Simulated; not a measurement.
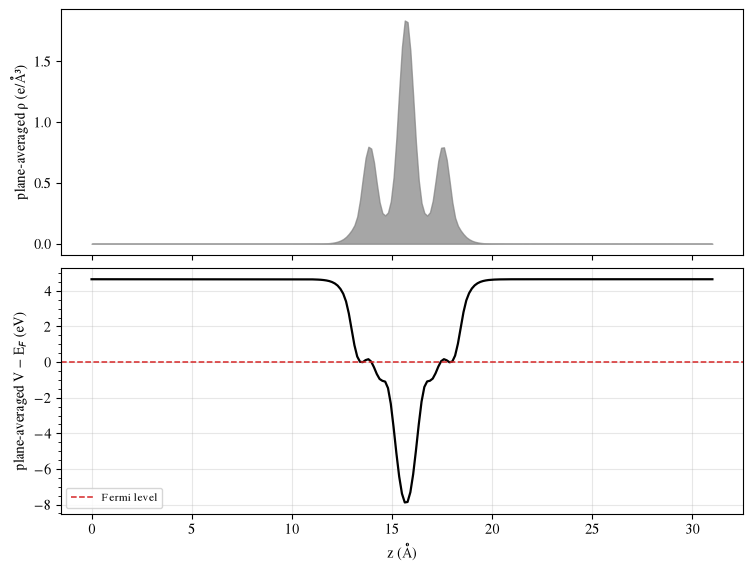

The picture shows: AgI. Plane average of the electrostatic potential energy of an electron and of the valence charge density (pseudo) across the slab.

A structure generated by program, which may or may not match a known phase.

These are results of DFT PBE, scalar-relativistic, plane waves, PAW, not measurements.

Core electrons are frozen (PAW), and the valence fields are smoothed inside the atomic spheres.

Question: How far above the Fermi level of the calculation is the vacuum level?

Answer: 4.7 eV. The slab has a gap, so the Fermi level lies inside it and this isn't a work function in the metallic sense.

Question: How thick is the slab, and how wide the vacuum?

Answer: The outermost nuclei are 3.7 Å apart, in 3 atomic planes; the empty part of the cell is 27.5 Å wide.

Timing: the PBE single point behind this (4 atoms in its input) took 89 s on one thread of Arm Neoverse V2, with a peak memory of 1 GiB. The host was shared, so the time is rough. The program was a development build.
